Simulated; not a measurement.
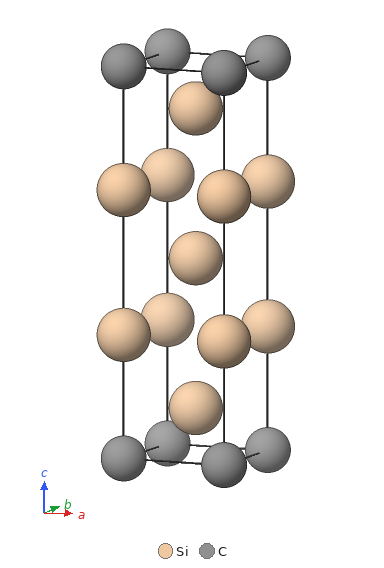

A spheres-only rendering, viewed slightly off an axis. The conventional unit cell is drawn as a box. Cell: a = 2.76 Å, b = 2.76 Å, c = 9.98 Å, α = 90.00°, β = 90.00°, γ = 90.00°.

Its origin is a structure type filled with these elements by a generator (whether the compound takes this form wasn't checked). Earlier steps of the study, as a rule a relaxation of our own, may have changed the cell and positions, so they can lie some per cent off the listed ones. It was run through an electronic-structure code as a DFT input.

In words:

Answer. The stoichiometry is Si5C. Space group P4/mmm (No. 123), lattice primitive tetragonal. Counting shared atoms by their share gives 5 Si, 1 C, or 6 atoms. Around each C lie eight Si in a distorted cubic arrangement at about 2.3 Å. Si takes three kinds of site: 2h with four C and one Si (about 2.3 Å to C, 2.4 Å to Si); 2g with no bonds drawn; 1d with no bonds drawn.

All computed values are from DFT PBE, scalar-relativistic, plane waves, PAW. Settings: a basis cut at 420 eV, k-point mesh 14×14×4, Gaussian smearing of 0.1 eV, no spin polarisation.

Is it conducting or gapped at this level?

Answer. No gap: in this calculation bands cross the Fermi level.

What charge does Bader's analysis assign to each element?

Answer. Si -0.03 to +0.75 e; C -1.55 e.

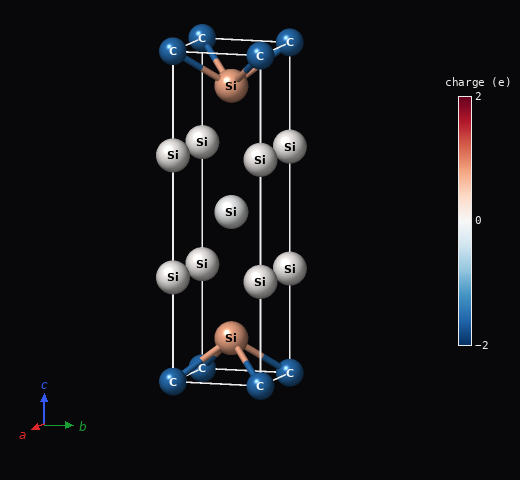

The atoms coloured by those charges. The run's cell of 6 atoms is drawn.

Is this the optimised geometry for these settings?

Answer. Yes. The largest force is 0.01 eV/Å. The pressure is 0.0 GPa, close to zero.
